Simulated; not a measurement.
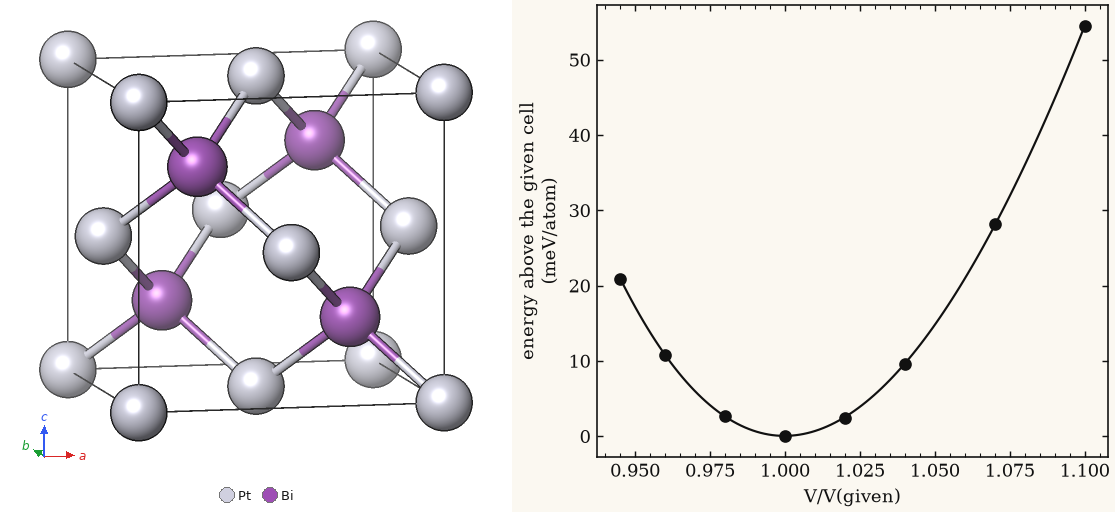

Plotted: energy above the given cell against V/V(given) for BiPt, space group F-43m (No. 216) (cell built by us, not taken from a database). The conventional cell is drawn beside the plot.

Starting cell:
```yaml
crystal:
  lattice:
    - [0.00000, 3.12088, 3.12088]
    - [3.12088, 0.00000, 3.12088]
    - [3.12088, 3.12088, 0.00000]
  atoms:
    - { symbol: Pt, position: [0.00000, 0.00000, 0.00000] }
    - { symbol: Bi, position: [0.25000, 0.25000, 0.25000] }
```

Calculation: plane-wave density functional theory, PAW datasets, Gaussian smearing 0.05 eV: equation of state, the given cell scaled in volume with shape and atoms relaxed at each volume (as far as symmetry leaves them free); third-order Birch-Murnaghan fit. Level: PBE, no spin polarisation.

- PAW set: soft_2
- wave cutoff: 420 eV
- k mesh: 10×10×10

V(given) is 30.40 Å³/atom.

From this curve and the settings, what does the calculation give for the pressure at the same points?

The pressure falls from 4.280 GPa at V/V(given) 0.945 to −5.198 GPa at 1.100, and changes sign near 1.000.

```
V/V(given)  pressure (GPa)
     0.945           4.280
     0.960           2.929
     0.980           1.387
     1.000           0.003
     1.020          -1.298
     1.040          -2.475
     1.070          -3.987
     1.100          -5.198
```

Timing: 8 of the runs behind this (PBE single point; inputs of 2 atoms) took 1.8 to 20 s of wall time each (median 2.2 s), on 2 threads of Arm Neoverse V2. Launch command: `dft run input.yaml --threads 2 --pin off --max-ram 2662MiB --backend cpu --events-out ev --progress --plain --runs-dir out`. The hosts were shared, so the times are rough. The program was a development build.
